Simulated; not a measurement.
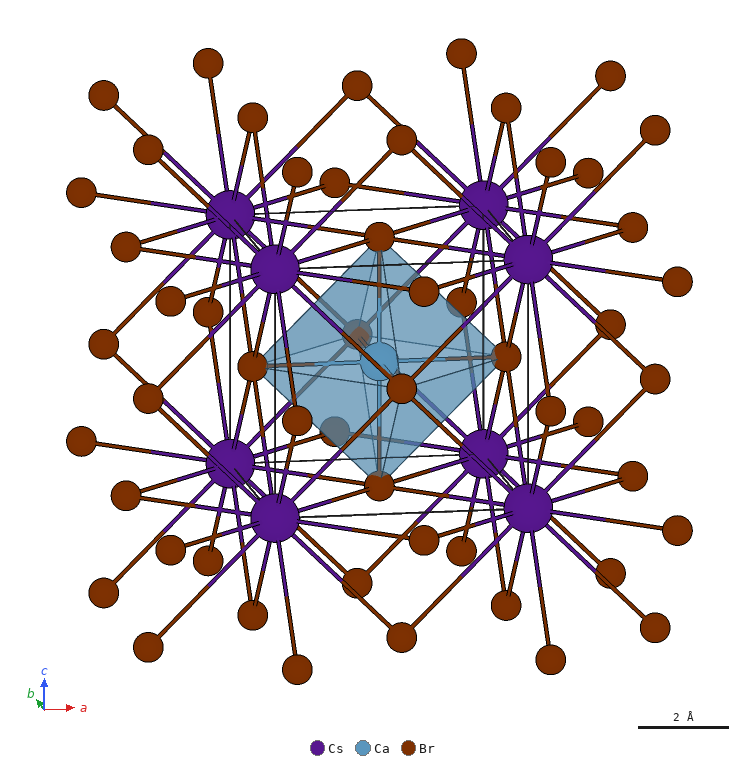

A polyhedral rendering, viewed slightly off an axis. The unit cell is drawn as a box. Some neighbours outside the box are added.

CsCaBr₃, a = 5.764 Å, b = 5.707 Å, c = 5.707 Å, α = 90.00°, β = 90.00°, γ = 90.00°. Strictly the space group is P4/mmm (No. 123, within 0.01 Å). It is a distorted form of a primitive cubic structure, space group Pm-3m (No. 221) within 0.25 Å: cubic perovskite. The structure was taken from a structure type filled with these elements by a generator (whether the compound takes this form wasn't checked). The cell was then strained or its atoms displaced on purpose. It was run through an electronic-structure code as a DFT input.

This one geometry was computed with an electronic-structure code (DFT, plane waves, PAW) at three levels of theory: r2SCAN, HSE06 and PBE. It was relaxed with r2SCAN and then strained.

### How does the band gap change with the level of theory?

PBE: a gap of 4.45 eV, indirect; r2SCAN: a gap of 5.16 eV, indirect; HSE06: a gap of 5.60 eV, indirect.

### Collect the results in a table.

| level | cutoff (eV) | k-mesh of the run's cell | gap (eV) | pressure (GPa) |
| --- | --- | --- | --- | --- |
| r2SCAN | 500 | 4×4×4 | 5.16 | -0.2 |
| HSE06 | 420 | 4×4×4 | 5.60 | 0.2 |
| PBE | 420 | 4×4×4 | 4.45 | 0.5 |

Gaps are taken on the k-mesh, the band path or extra points of each run.

Wall-clock times with 5 atoms in the input: PBE single point, 3.5 s; r2SCAN single point, 8.3 s; HSE06 single point, 3.3 min. They ran on 2 threads (processor not recorded). Launch command: `dft run input.yaml --threads 2 --pin off --max-ram 2211MiB --backend cpu --events-out ev --progress --plain --runs-dir out`. This isn't a like-for-like benchmark. The program was a development build.
